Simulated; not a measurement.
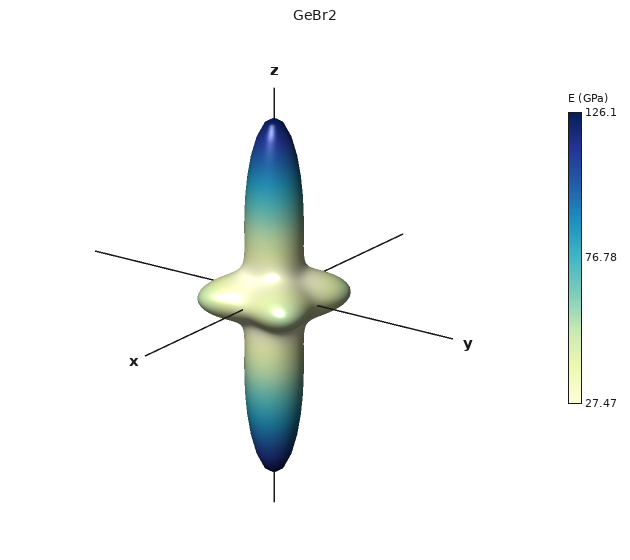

Young's modulus as a surface whose radius and colour give its value in each direction for GeBr₂, space group P4/mmm (No. 123) (cell built by us, not taken from a database).

Over all directions E runs from 27 to 126 GPa, a ratio of 4.6, a strong anisotropy. E is 36 GPa along x, 36 GPa along y and 126 GPa along z, and 31 GPa along the body diagonal x + y + z. The Hill averages are K = 31 GPa and G = 17 GPa, Poisson's ratio 0.27; K/G = 1.82.

How it was computed, with an electronic-structure code: elastic stress-strain coefficients at zero temperature from small strains of the given cell, Voigt order xx yy zz yz xz xy, Cartesian axes of the cell vectors; plane waves with PAW datasets, Γ-centred k mesh. Level: PBE, no spin polarisation.

- wave cutoff: 420 eV
- k mesh: 10×10×8
- occupations: Gaussian
- smearing width: 0.01 eV
- ions: relaxed
- strain amplitude: 0.002

Starting cell:
```
CELL_PARAMETERS angstrom
4.11925 0.00000 0.00000
0.00000 4.11925 0.00000
0.00000 0.00000 5.36295
ATOMIC_POSITIONS crystal
Ge 0.50000 0.50000 0.50000
Br 0.00000 0.00000 0.50000
Br 0.50000 0.50000 0.00000
```

Limits of the calculation: a crossing between the sampled k points may be missed; cell is a saddle point at the zone centre.

The PBE elastic-constant run behind this (3 atoms in its input) took 2.3 min of wall time on one thread of Intel Xeon at 2.7 GHz, with a peak memory of 0.66 GiB. Launch command: `dft run input.yaml --threads 1 --pin off --max-ram 2560MiB --backend cpu --events-out ev --progress --plain --runs-dir out`. The host was shared with other jobs. The program was a development build.
